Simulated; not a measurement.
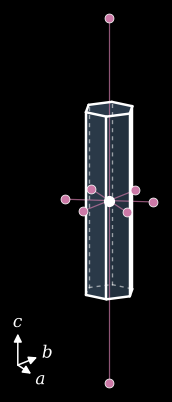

The Wigner–Seitz cell of the crystal's lattice, with lines to the lattice points that define its faces. Crystal: Te, the end point of a relaxation with DFT PBE, scalar-relativistic, plane waves, PAW; the starting structure was generated, so it need not be a known form of this composition. The drawing is computed from the coordinates (standard cell, symmetry found to 0.002 Å).

a = 4.961 Å, b = 4.961 Å, c = 21.503 Å, α = 90.00°, β = 90.00°, γ = 120.00°; space group P6₃/mmc (No. 194).

What is the cell's combinatorial type?

A hexagonal prism: 8 faces (6 with 4 edges, 2 with 6 edges), 18 edges, 12 vertices. Its volume is that of the primitive cell, 458.3 Å³.

Which lattice vectors do the faces bisect?

```
example  length (Å)  faces  edges of each  area (Å²)
  a + b        4.96      6              4       61.6
      c       21.50      2              6       21.3
```

Cost: the PBE cell relaxation behind this (8 atoms in its input) took 2.9 min of wall time on one thread (processor not recorded). The program was a development build.
